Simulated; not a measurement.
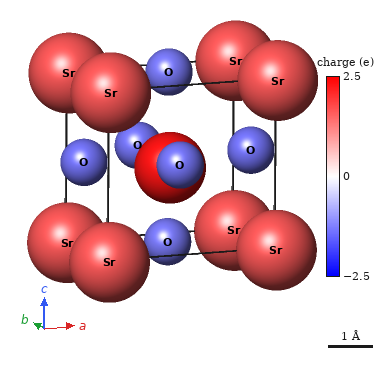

We look at a spheres-only model of the crystal slightly off an axis. The simulation cell is drawn as a box. The atoms of this SrTiO3 cell are coloured by their Bader charge.

Level of theory: DFT, PAW plane waves, r2SCAN. Settings were a 500 eV plane-wave basis, k-mesh 5×5×5, Fermi-Dirac smearing of 0.1 eV, collinear spins.

Question: Summarise the charge transfer.

Answer: Most positive: Ti; most negative: O. Charges: about Sr +1.6 e; Ti +2.3 e; O -1.3 e.

Provenance: a known structure type with the cell strained and the atoms shaken on purpose; not relaxed. It was the input of a calculation with the program.

At this level of theory the cell isn't at rest (force components up to 2.2 eV/Å), so its distances can differ from those at equilibrium, the more so the softer the solid.

The run behind this (5 atoms in its input) took 91 s (wall time) on one thread (processor not recorded). The program was a development build.
